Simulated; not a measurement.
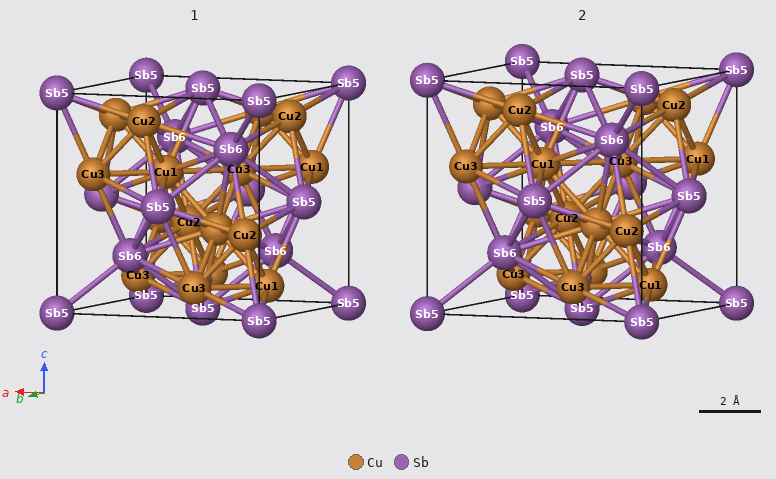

Two geometries of solid Cu$_{2}$Sb (a generated structure, set up in Fd-3m) (coarse preliminary run), drawn at one scale. One is the start of a relaxation, the other its converged end. Style: ball-and-stick. Shown: the conventional cell (4 times the calculation's cell), from a free direction. Lengths and directions refer to the drawn axes.

Theory: DFT PBE, scalar-relativistic, plane waves, PAW. Set-up: plane-wave cutoff 420 eV; k-point mesh 4 × 4 × 4; occupations gaussian; smearing width 0.1 eV; no spin polarisation; cell and atoms relaxed; force threshold 0.04 eV/Å; at most 70 steps.

> Which one is relaxed?

Structure 1 is the relaxed one. Over 3 accepted moves (4 points after the start) the energy falls by 122 meV per atom. All forces vanish by symmetry, so only the cell relaxes. Pressure: −10.59 GPa at the start and 0.01 GPa at the end. The SCF was repeated once at an unchanged geometry on a basis and grid sized afresh for the cell, which shifted the energy by 1.6 meV per atom at most. The atoms keep their places relative to the cell (all moves are under 0.005 Å). Cell: a = b = c 7.775 → 7.334 Å (−5.7 %). Volume −16.1 %. Some distances before and after: Sb–Sb 3.367 → 3.176 Å, Cu–Sb 3.223 → 3.040 Å, Cu–Cu 2.749 → 2.593 Å. The space group stays Fd-3m (No. 227). The run took 18 s on 1 thread of Arm Neoverse V2, on a shared host, peak memory 0.4 GiB.
